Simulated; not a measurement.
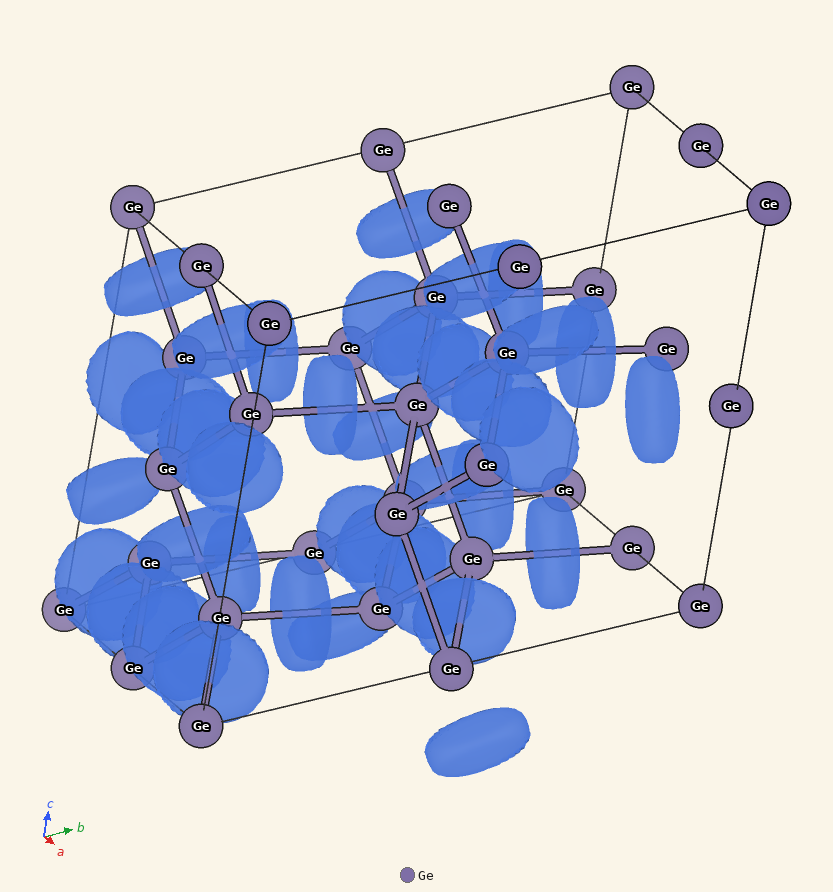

*Ge (cell with a defect). Isosurface of the ELF at 0.55 (blue), seen slightly off an axis. Core shells and regions of very low density are left out. Sticks mark near contacts.*

Theory: DFT PBEsol, scalar-relativistic, plane waves, PAW.

Core electrons are frozen (PAW), and the valence fields are smoothed inside the atomic spheres.

**Identify the bonds, lone pairs and shells in this picture.**

At this value the surface marks out 32 regions between bonded Ge–Ge atoms, counted in one cell of 17 atoms. Any copies at cell faces, edges or corners count once.

Values along some short contacts:
Ge–Ge (2.40 Å): the ELF peaks at about 0.70 between the atoms. Ge–Ge (2.49 Å): the ELF reaches about 0.50 near the midpoint.

The PBEsol relaxation behind this (17 atoms in its input) took 34 s on 2 threads of Arm Neoverse V2, with a peak memory of 1 GiB. The host was shared, so the time is rough. The program was a development build.
